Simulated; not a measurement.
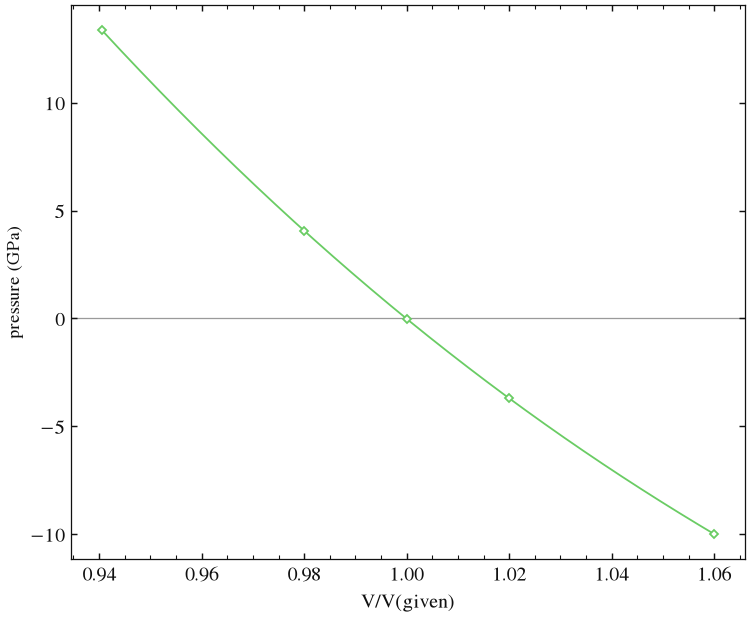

The figure shows the pressure against V/V(given).

Computed with an electronic-structure code: periodic Kohn-Sham DFT of a crystal at fixed atoms, scaled to the stated factor times the given cell; pressure positive in compression, energy less spherical unpolarised free atoms. Level: PBE.

**For which of these solids was it computed?**
A. Br, Fm-3m (No. 225), 26.3 Å³/atom
B. Mo, Pm-3m (No. 221), 17.7 Å³/atom
C. SbAs, Fm-3m (No. 225), 25.0 Å³/atom

B, Mo: pressure from −10.0 GPa to 13.4 GPa. The others give: SbAs, pressure from −3.376 GPa to 4.762 GPa; Br, pressure from −1.224 GPa to 1.624 GPa.

For SbAs, limits of the calculation: no spin-orbit coupling on heavy atoms.

Timing: 15 timed runs behind this took 1.6 to 13 s of wall time each (median 2.5 s), on one thread (processor not recorded). The program was a development build.
